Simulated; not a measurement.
# Single-point calculation of CdSe

- system: CdSe (2 atoms in the cell)
- method: DFT, PBE, plane waves, PAW, no spin polarisation

The structure was built on a prototype by a generator. The geometry comes from this level: r2SCAN (a point of a series of strains). It belongs to a series of runs on one base structure; here: uniaxial_z strain +3.0%.

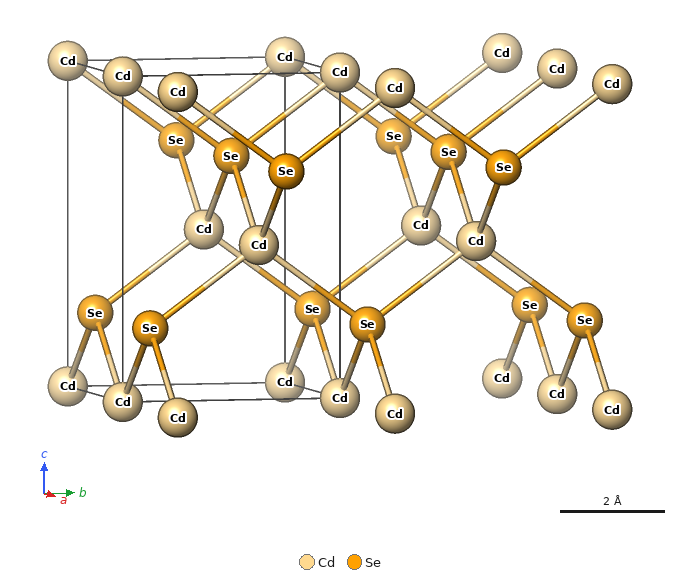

Fig. 1: The structure as given in the input (ball-and-stick view of the cell 2 times as large as that of the calculation, set on its symmetry axes, repeated 2 × 2 × 1, seen at an oblique angle). An atom can appear more than once, as a periodic image. Near neighbours in the periodic cell (some may lie outside the picture): Cd has 4 Se at 2.68 Å; Se has 4 Cd at 2.68 Å.

### Input file
```yaml
crystal:
  lattice:
    - [0.0, 3.0677809654, 3.1598143944]
    - [3.0677809654, 0.0, 3.1598143944]
    - [3.0677809654, 3.0677809654, 0.0]
  atoms:
    - { symbol: Cd, position: [0.0, 0.0, 0.0] }
    - { symbol: Se, position: [0.25, 0.25, 0.25] }
kpoints:
  mp_grid: { grid: [8, 8, 8] }
  band_path:
    path:
      - [0.0, 0.0, 0.0]
      - [-0.5, -0.5, 0.0]
      - [-0.375, -0.375, 0.25]
      - [-0.375, 0.0, 0.375]
      - [0.0, 0.0, 0.5]
      - [-0.5, -0.25, 0.25]
    npoints: 1
hamiltonian:
  xc: pbe
scf:
  occupations: { method: fermi_dirac, width: 0.02 }
  n_extra_bands: 4
output:
  forces: true
  stress: true
  eigenvalues: true
  write_density: true
  write_potential: true
  elf: true
  volumetric_format: npy
```

Hardware: 2 threads of AMD EPYC (Zen 3), 1656 GiB of memory available, shared host.

Launched with:
```bash
dft run input.yaml --threads 2 --pin off --max-ram 29491MiB --backend cpu --events-out ev --progress --plain --runs-dir out
```

### The program's output
```
scf.n_extra_bands = 4 over 18 filled bands (N_el = 36.0): the run solves 22 bands
Engine: dft, x86_64-unknown-linux-gnu
Pseudopotentials: kind: paw
Pseudopotential: Cd, paw, valence charge 20, recommended cutoff 420 eV (normal), Cd.paw
Pseudopotential: Se, paw, valence charge 16, recommended cutoff 420 eV (normal), Se.paw
Functional definition: PBE
  parameter kappa = 0.804
  parameter beta = 0.06672455060314922
  exchange = pbe_x(kappa = kappa, mu = beta*pi^2/3)
  correlation = pbe_c(beta = beta)
Crystal: 2 atoms, lattice volume = 59.476 Å³
Basis set: ecut = 420 eV, 1179 PW (Γ), exchange–correlation on 60×60×60 points (8 copies of the dense FFT grid, shifted against one another)
Bands: 22, of which v1, the nominal top of the filled ones, is band 18 counted from 1 (17 counted from 0)
Symmetry: 8 space group operations
Space group: I-4m2 (ITA 119), of the structure as read, at distance tolerance 3.9e-5 Å
k-points: 59 of 512 (time reversal used)
Non-local potential: Cd, projectors of the file, l = 0: 3, l = 1: 2, l = 2: 2, l = 3: 1
Non-local potential: Se, projectors of the file, l = 0: 2, l = 1: 2, l = 2: 3, l = 3: 1
PAW form: soft (Blöchl's): semilocal exchange-correlation on the pseudo side does not see the compensation charge
PAW one-centre angular grid: Cd, 590 points (default); XC on 64 Gauss nodes
PAW one-centre angular grid: Se, 590 points (default); XC on 64 Gauss nodes
Initial density: superposition of atomic densities (neutral atoms: chi_scale 0, normalization atom), corrected by the library's trained network
Initial wavefunctions: pseudopotential atomic-orbital guess
Functional: x = pbe(κ = 0.804, μ = 0.2195149727645171), c = pbe(β = 0.06672455060314922)
SCF iter   1: F=—  HF=-13724.793807 eV  |F-HF|=—  |Δ(HF+E_count)|=         —  Δρ=1.12e-3  dr2=1.61e-3  ethr=1.77e-3  ⟨swp⟩=6.0  Hψ=5645  notcnv=0
preconditioner: auto → none  [insulator: Δε(μ)=0.444 eV  Ē_g=11.913 eV  σ=0.020 eV  W_gap=1.00  n_scr=14 (ndim 8)  ℏωp=20.4 eV  f_vac=0.219  D(μ)=0.00/eV (n_scr^D=0)  ε∞_Penn≈3.9]
SCF iter   2: F=—  HF=-13724.794121 eV  |F-HF|=—  |Δ(HF+E_count)|=   3.14e-4  Δρ=4.10e-4  dr2=8.86e-5  ethr=4.48e-6  ⟨swp⟩=2.0  Hψ=2537  notcnv=0
SCF iter   3: F=—  HF=-13724.794156 eV  |F-HF|=—  |Δ(HF+E_count)|=   3.50e-5  Δρ=1.63e-4  dr2=1.61e-5  ethr=2.46e-7  ⟨swp⟩=2.0  Hψ=2194  notcnv=0
SCF iter   4: F=—  HF=-13724.794186 eV  |F-HF|=—  |Δ(HF+E_count)|=   2.96e-5  Δρ=7.33e-5  dr2=3.33e-6  ethr=4.47e-8  ⟨swp⟩=2.0  Hψ=1791  notcnv=0
SCF iter   5: F=—  HF=-13724.794196 eV  |F-HF|=—  |Δ(HF+E_count)|=   9.85e-6  Δρ=1.80e-5  dr2=1.71e-7  ethr=9.24e-9  ⟨swp⟩=2.0  Hψ=1829  notcnv=0
SCF iter   6: F=-13724.794196 eV  HF=-13724.794196 eV  |F-HF|=1.50e-8  |Δ(HF+E_count)|=   4.83e-7  Δρ=2.97e-6  dr2=4.36e-9  ethr=2.78e-10  ⟨swp⟩=9.5  Hψ=8788  notcnv=0
SCF 1 converged in 6 iterations: F = -13724.794196 eV  dr2 = 4.36e-9
  greatest PAW one-centre occupation: 1.000 electrons in one spin orbital (limit 2), on the Cd atom at site 0 (counted from 0), in its partial waves of l = 0
NSCF: frozen V_eff on 6 k-points
SCF converged after 6 iterations
Free energy (F): -13724.794196 eV
Harris-Foulkes:  -13724.794196 eV  (|F-HF|=1.50e-8)
Internal energy: -13724.794196 eV  (E = F + TS)
E sigma→0 (E₀):  -13724.794196 eV
Entropy (-TS):   -0.000000 eV (-0.000 meV/atom)
Fermi energy:    6.965988 eV
--- Per-component energies (eV) ---
  E_band       = -913.491309
  E_kinetic    = 622.766385
  E_local      = -6503.444353  (includes V_loc(G=0)·N_el)
  E_nonlocal   = -562.146597
  E_hartree    = 3085.106708
  E_xc         = -280.510663
  E_vxc        = -319.196042  (∫ρ·V_xc dr)
  E_paw        = -5994.903519  (= ΣΔE_a)
  E_vpaw       = -321.681673  (= ΣTr[D̂ρ^β])
  E_aug_tail   = -0.000602  (compensation charges beyond the density's cutoff)
  E_ewald      = -4091.661554
  E_smearing   = -0.000000  (= −TS)
  E_closure    = -0.000000  (closes the sum)
  Σ components = -13724.794196   (vs F -13724.794196, Δ=0.00e0)
--- Forces (eV/Å), atoms counted from 1 ---
  atom   1  Cd    -0.00000000    -0.00000000    -0.00000000
  atom   2  Se     0.00000000    -0.00000000    -0.00000000
  max |Σ_I F_I| component: 6.94e-17 eV/Å
--- Stress (GPa, compression-positive) ---
        0.158670       0.000000      -0.000000
       -0.000000       0.158670      -0.000000
       -0.000000      -0.000000      -0.393039
  P = ⅓ Tr σ = -0.0252 GPa (-0.252 kbar)
--- Band table (eV; the first three rows and the last of 59) ---
  k-point 0: bands = ["-94.8318", "-55.9025", "-55.9025", "-55.8956", "-39.8489", "-39.8489", "-39.8476", "-39.8440", "-39.8414", "-5.5953", "-1.0667", "-1.0542", "-1.0542", "-0.7441", "-0.7385", "6.6349", "6.7283", "6.7283", "7.1893", "12.6351", "12.6351", "12.6447"]
  k-point 1: bands = ["-94.8318", "-55.9025", "-55.9025", "-55.8956", "-39.8489", "-39.8488", "-39.8476", "-39.8440", "-39.8414", "-5.5481", "-1.0488", "-1.0395", "-1.0128", "-0.7439", "-0.7399", "5.5272", "6.5501", "6.6219", "8.1843", "12.3972", "12.8268", "12.8315"]
  k-point 2: bands = ["-94.8318", "-55.9026", "-55.9025", "-55.8957", "-39.8489", "-39.8488", "-39.8476", "-39.8440", "-39.8414", "-5.4331", "-1.0166", "-1.0070", "-0.8672", "-0.7394", "-0.7385", "4.1765", "6.2908", "6.3858", "8.8882", "12.5426", "13.1030", "13.1689"]
  k-point 58: bands = ["-94.8318", "-55.9026", "-55.9026", "-55.8958", "-39.8488", "-39.8488", "-39.8476", "-39.8441", "-39.8413", "-5.1749", "-0.8780", "-0.8367", "-0.8367", "-0.6945", "-0.4565", "2.7693", "5.1096", "5.1096", "10.0036", "10.5560", "15.3643", "16.6061"]
```

### File bands.tsv
```
# k_distance	band_0	band_1	band_2	band_3	band_4	band_5	band_6	band_7	band_8	band_9	band_10	band_11	band_12	band_13	band_14	band_15	band_16	band_17	band_18	band_19	band_20	band_21
# fermi_ev = 6.965988
# lock_threshold_ev = 1e-6
# [0, 0, 0] at k_distance = 0.000000
# [-0.5, -0.5, 0] at k_distance = 0.994233
# [-0.375, -0.375, 0.25] at k_distance = 1.356293
# [-0.375, 0, 0.375] at k_distance = 1.980392
# [0, 0, 0.5] at k_distance = 2.604492
# [-0.5, -0.25, 0.25] at k_distance = 3.318144
# levels_relative_to = fermi_ev
# free_energy_ev = -13724.794196
# largest_residual_norms_ev = 1.125e-3 1.018e-3 1.078e-3 8.231e-4 1.181e-4 1.653e-4 1.097e-4 1.586e-4 1.600e-4 2.444e-4 1.278e-4 1.679e-4 1.723e-4 1.218e-4 1.672e-4 4.390e-4 1.064e-3 1.048e-3 7.140e-4 9.717e-4 8.350e-4 1.511e-3
0.000000	-101.797803	-62.868477	-62.868477	-62.861630	-46.814839	-46.814839	-46.813609	-46.809987	-46.807360	-12.561326	-8.032644	-8.020212	-8.020212	-7.710098	-7.704471	-0.331094	-0.237710	-0.237710	0.223331	5.669066	5.669066	5.678715
0.994233	-101.797799	-62.868554	-62.868554	-62.861816	-46.814805	-46.814805	-46.813613	-46.810095	-46.807316	-12.140857	-7.843962	-7.802725	-7.802725	-7.660491	-7.422454	-4.196723	-1.856421	-1.856421	3.037613	3.590002	8.398272	9.640091
1.356293	-101.797799	-62.868602	-62.868530	-62.861773	-46.814835	-46.814809	-46.813598	-46.810052	-46.807325	-12.146253	-7.885395	-7.836075	-7.756174	-7.685009	-7.338714	-4.081791	-2.548047	-1.554674	3.548860	4.848856	7.737994	8.210665
1.980392	-101.797797	-62.868656	-62.868589	-62.861711	-46.814911	-46.814817	-46.813569	-46.809954	-46.807353	-12.137821	-7.884821	-7.838215	-7.765315	-7.681088	-7.318721	-3.992749	-2.544541	-1.668173	3.388960	4.719487	7.821548	8.092123
2.604492	-101.797799	-62.868647	-62.868520	-62.861705	-46.814872	-46.814825	-46.813585	-46.809988	-46.807348	-12.234353	-7.950314	-7.937886	-7.691557	-7.683591	-7.453490	-4.332544	-1.001730	-0.877283	2.048843	6.077248	6.267135	6.973439
3.318144	-101.797798	-62.868620	-62.868566	-62.861756	-46.814877	-46.814802	-46.813586	-46.810014	-46.807337	-12.134402	-7.866022	-7.857702	-7.736584	-7.700645	-7.298438	-4.012608	-2.283671	-2.247164	4.563075	4.989579	6.199216	7.398525
```

### File rho_z.tsv
```
# z_ang	rho[e/angstrom^3]
# format = dft-planar-average/11
# lattice	0.000000000	3.067780965	3.159814394
# lattice	3.067780965	0.000000000	3.159814394
# lattice	3.067780965	3.067780965	0.000000000
# sites	2
# site	48	0.000000000	0.000000000	0.000000000
# site	34	1.533890483	1.533890483	1.579907197
0.000000	1.351805e0
0.144617	1.317168e0
0.289233	1.183511e0
0.433850	1.027016e0
0.578466	9.391222e-1
0.723083	9.839185e-1
0.867699	1.138316e0
1.012316	1.267752e0
1.156933	1.223323e0
1.301549	9.897941e-1
1.446166	6.895075e-1
1.590782	4.440939e-1
1.735399	2.886397e-1
1.880016	2.009840e-1
2.024632	1.514639e-1
2.169249	1.201077e-1
2.313865	9.703288e-2
2.458482	7.982579e-2
2.603098	6.856764e-2
2.747715	6.275278e-2
2.892332	6.275348e-2
3.036948	7.042081e-2
3.181565	8.955468e-2
3.326181	1.295135e-1
3.470798	2.067993e-1
3.615415	3.404175e-1
3.760031	5.397525e-1
3.904648	7.902490e-1
4.049264	1.049175e0
4.193881	1.255310e0
```

### File v_z.tsv
```
# z_ang	v_es[eV]	v_tot[eV]
# format = dft-planar-average/11
# xc	pbe
# density_cutoff_ev	1680
# datasets	Cd=:simpson_from_first_knot:soft	Se=:simpson_from_first_knot:soft
# lattice	0.000000000	3.067780965	3.159814394
# lattice	3.067780965	0.000000000	3.159814394
# lattice	3.067780965	3.067780965	0.000000000
# sites	2
# site	48	0.000000000	0.000000000	0.000000000
# site	34	1.533890483	1.533890483	1.579907197
0.000000	2.911983e0	-8.114114e0
0.144617	2.190922e0	-9.123022e0
0.289233	1.743035e0	-9.700955e0
0.433850	1.688079e0	-9.774143e0
0.578466	1.979629e0	-9.421261e0
0.723083	2.518844e0	-8.742827e0
0.867699	3.230980e0	-7.799129e0
1.012316	4.039677e0	-6.658826e0
1.156933	4.834454e0	-5.460042e0
1.301549	5.502317e0	-4.332689e0
1.446166	6.031552e0	-3.297182e0
1.590782	6.526548e0	-2.268482e0
1.735399	7.090485e0	-1.159214e0
1.880016	7.815342e0	9.234927e-2
2.024632	8.717578e0	1.500770e0
2.169249	9.634608e0	2.907351e0
2.313865	1.031004e1	4.015926e0
2.458482	1.065402e1	4.731139e0
2.603098	1.076176e1	5.109845e0
2.747715	1.069153e1	5.146733e0
2.892332	1.045886e1	4.930625e0
3.036948	1.004268e1	4.440451e0
3.181565	9.387272e0	3.465800e0
3.326181	8.534502e0	2.054942e0
3.470798	7.608578e0	4.502225e-1
3.615415	6.709177e0	-1.193324e0
3.760031	5.875778e0	-2.776051e0
3.904648	5.104480e0	-4.262967e0
4.049264	4.383281e0	-5.645305e0
4.193881	3.674805e0	-6.914486e0
```

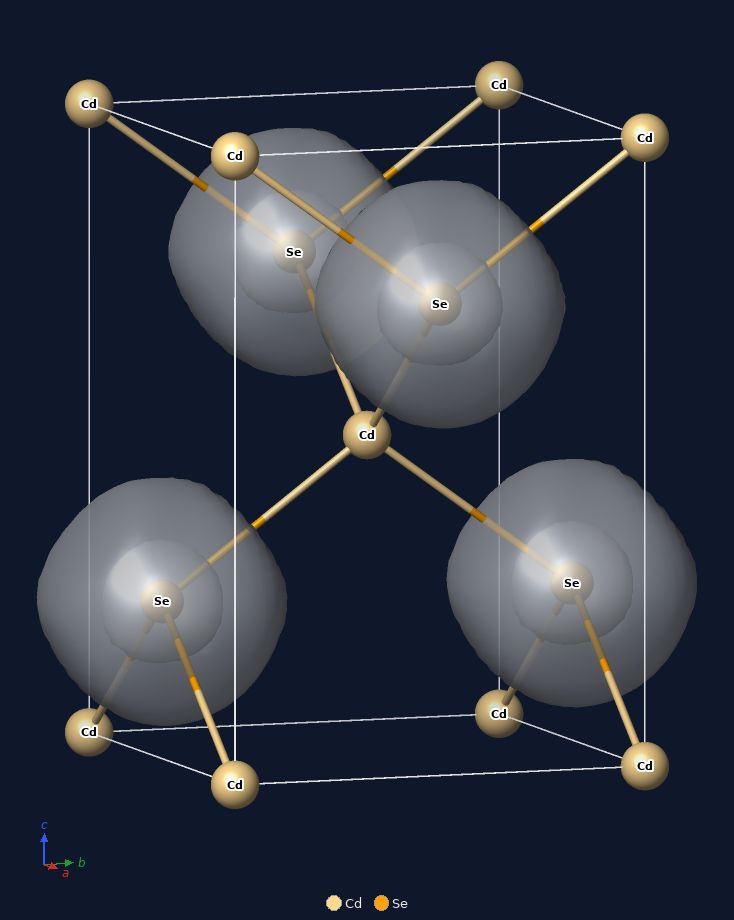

Fig. 2: Isosurface of the ELF at 0.7 (grey), seen slightly off an axis. Only the valence region is drawn (cores and ρ < 0.01 e/Å³ removed). Sticks mark near contacts. The outline is the cell set on symmetry axes. Profiles from the grid: Cd–Se (2.68 Å): the ELF peaks at about 0.80 in the valence shell of Se, 0.9 Å from its nucleus, and drops to about 0.15 between the two atoms. In a PAW calculation such maps are meaningful between the atoms, not at the nuclei.

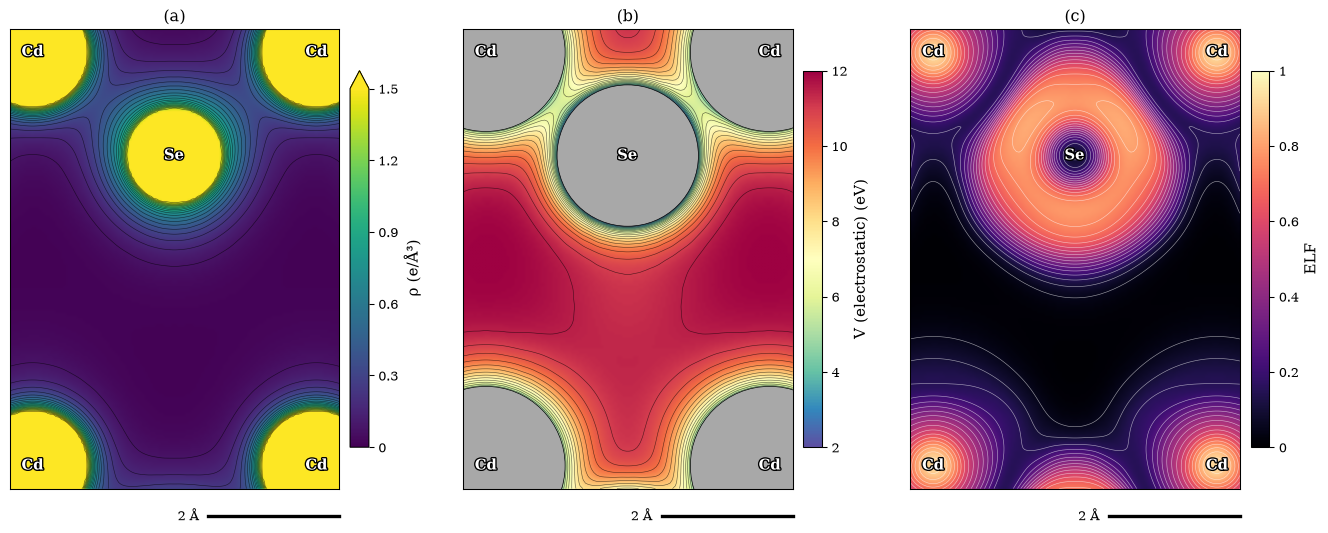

Fig. 3: (a) valence electron density; (b) electrostatic potential (local pseudopotential plus Hartree) felt by an electron; (c) electron localisation function on the (100) plane of the conventional cell. Grey discs, where drawn, cover atomic cores. Atoms in the plane: Cd and Se. Cd–Se (2.68 Å): ρ is about 0.36 e/Å³ halfway; the ELF peaks at about 0.80 in the valence shell of Se, 0.9 Å from its nucleus, and drops to about 0.15 between the two atoms. Away from the nuclei the density in this plane falls to 0.008 e/Å³ at its lowest. The strong features right at Cd lie inside the PAW spheres (semicore, d or f shells) and say nothing about bonding. Outside the cores the potential energy rises away from the atoms and is highest about 2.7 Å from the nearest atoms; outside the discs it spans about 9 eV, and its zero is arbitrary.

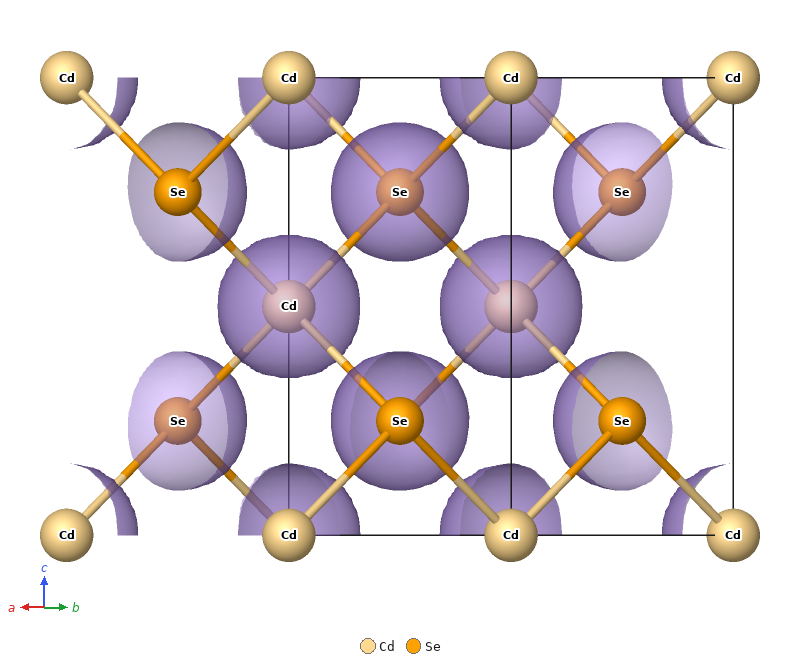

Fig. 4: Isosurface of the valence electron density at 0.6 e/Å³ (purple), seen along [110]. Sticks mark near contacts. The outline is the cell set on symmetry axes. At this value the density breaks into separate islands; it holds about 80 % of the electrons treated as valence (semicore included). It is pinched off along the Cd–Se (2.68 Å) contacts. On the grid the lowest density along these lines, outside the cores, is 0.35 e/Å³ (Cd–Se, 2.68 Å).

### Results in brief

- outcome: converged
- space group (tolerance 0.01 Å): I-4m2 (119)
- electrons treated: 36
- free energy: −13724.7942 eV
- Fermi energy: 6.966 eV
- band gap: 0.46 eV
- pressure: −0.03 GPa
- largest force (length of the vector): under 0.001 eV/Å
- wall time: 3.2 s (CPU time 5.8 s)
- peak memory: 0.54 GiB
